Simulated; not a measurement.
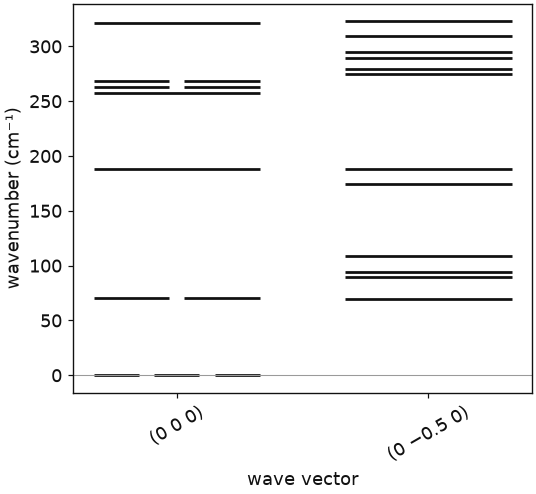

The picture above shows the phonon frequencies at several wave vectors (in fractions of the reciprocal vectors of the given cell) for ZnS, space group P6_3mc (No. 186) (cell built by us, not taken from a database). Imaginary frequencies are drawn as negative.

Structure:
```
CELL_PARAMETERS angstrom
3.84511 0.00000 0.00000
-1.92255 3.32996 0.00000
0.00000 0.00000 6.30549
ATOMIC_POSITIONS crystal
Zn 0.66667 0.33333 0.64539
Zn 0.33333 0.66667 0.14539
S 0.66667 0.33333 0.01990
S 0.33333 0.66667 0.51990
```

Method: harmonic phonon frequencies at the irreducible points of a q mesh with atoms at rest in the given cell, q in fractions of the reciprocal cell vectors, no long-range term at q = 0, imaginary frequencies are negative, the first points where there are many; plane waves with PAW datasets. Level: PBE, no spin polarisation.

```csv
setting,value
wave cutoff,420 eV
k mesh,12×12×4
occupations,fixed
pressure,0 GPa
phonon method,linear response
q mesh,2×2×1
```

> What do the frequencies say about stability?

No frequency is imaginary, so the structure is stable to these displacements at the wave vectors computed.

> Where does the highest mode lie?

The highest mode among the wave vectors computed lies at 322.8 cm⁻¹, at (0 −0.5 0) (at the zone centre itself the field of polar modes is left out).

Limits of the calculation: response not fully shown to be converged on the k mesh.

The computed values:

| at | frequency (cm⁻¹) |
| --- | --- |
| (0 0 0) | 0.0 |
| (0 0 0) | 0.0 |
| (0 0 0) | 0.0 |
| (0 0 0) | 70.2 |
| (0 0 0) | 70.2 |
| (0 0 0) | 187.8 |
| (0 0 0) | 257.0 |
| (0 0 0) | 262.7 |
| (0 0 0) | 262.7 |
| (0 0 0) | 267.9 |
| (0 0 0) | 267.9 |
| (0 0 0) | 321.2 |
| (0 −0.5 0) | 69.8 |
| (0 −0.5 0) | 89.6 |
| (0 −0.5 0) | 94.5 |
| (0 −0.5 0) | 108.5 |
| (0 −0.5 0) | 174.5 |
| (0 −0.5 0) | 187.9 |
| (0 −0.5 0) | 274.4 |
| (0 −0.5 0) | 279.1 |
| (0 −0.5 0) | 289.6 |
| (0 −0.5 0) | 294.5 |
| (0 −0.5 0) | 309.8 |
| (0 −0.5 0) | 322.8 |

Time and hardware: the PBE phonon run behind this needed 10 min (wall time) on one thread of Arm Neoverse V1, with a peak memory of 1.5 GiB. Command: `dft run input.yaml --threads 1 --pin off --max-ram 2560MiB --backend cpu --events-out ev --progress --plain --runs-dir out`. The host was shared, so the time is rough. The program was a development build.
